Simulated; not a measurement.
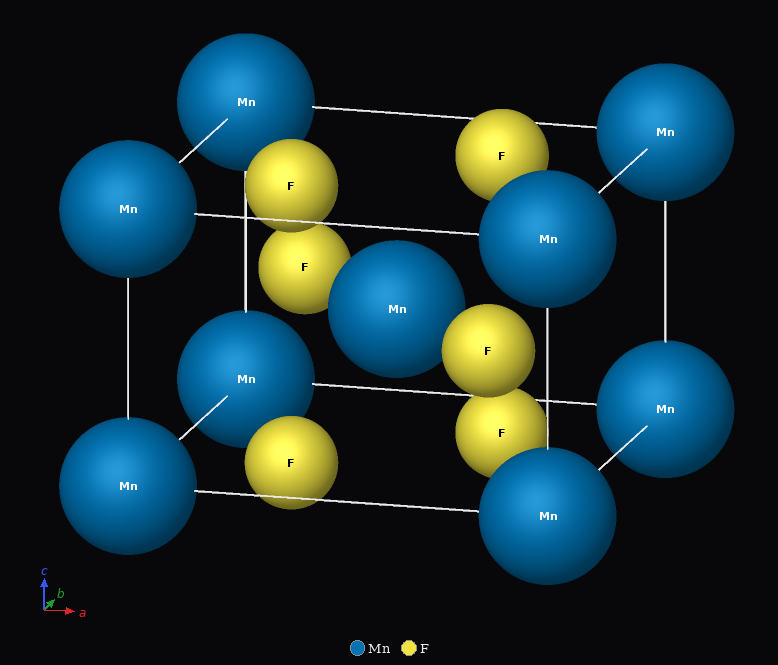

Spheres-only drawing of the structure, looking slightly off an axis. Atoms at the boundary of the simulation cell (the box) are drawn once for each face, edge or corner they touch.

```yaml
crystal:
  lattice:
    - [4.85040, 0.00000, 0.00000]
    - [0.00000, 4.85040, 0.00000]
    - [0.00000, 0.00000, 3.18842]
  atoms:
    - { symbol: Mn, position: [0.00000, 0.00000, 0.00000] }
    - { symbol: Mn, position: [0.50000, 0.50000, 0.50000] }
    - { symbol: F, position: [0.30400, 0.30400, 0.00000] }
    - { symbol: F, position: [0.69600, 0.69600, 0.00000] }
    - { symbol: F, position: [0.80400, 0.19600, 0.50000] }
    - { symbol: F, position: [0.19600, 0.80400, 0.50000] }
```

Calculation details: DFT, PAW plane waves, PBE+U; plane waves to 420 eV, a 5×5×7 mesh of k-points, Fermi-Dirac smearing of 0.08 eV, U_eff = 2.31 eV on Mn d, collinear spins. The state is antiferromagnetic. The pressure of the cell is 10 GPa.

### State the Bader charges by element.

Mn +1.61 e; F -0.81 e.

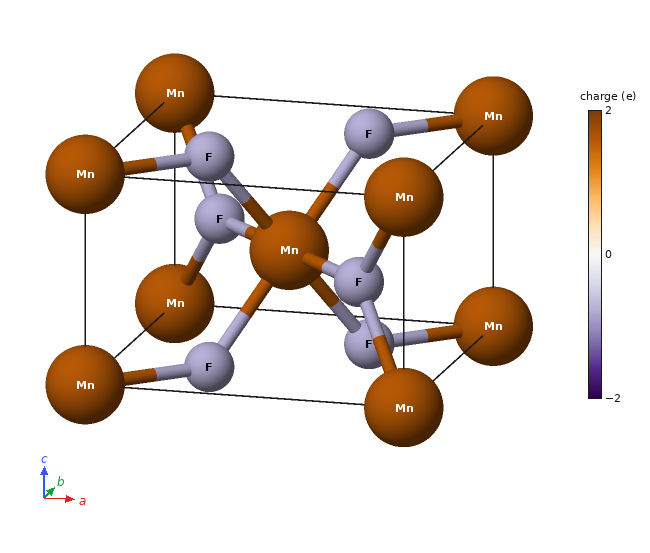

The atoms coloured by those charges.

The picture shows a generated cell, made by putting these elements into a known structure type (the compound may or may not exist in this form); the geometry isn't optimised. It went into a calculation with the program.

At this level of theory the cell isn't at rest (compressed, at 10 GPa), so its distances can differ from those at equilibrium, the more so the softer the solid, and its magnetic state may change on relaxation.

Timing: the run behind this (6 atoms in its input) took 32 s of wall time on one thread (processor not recorded). The program was a development build.
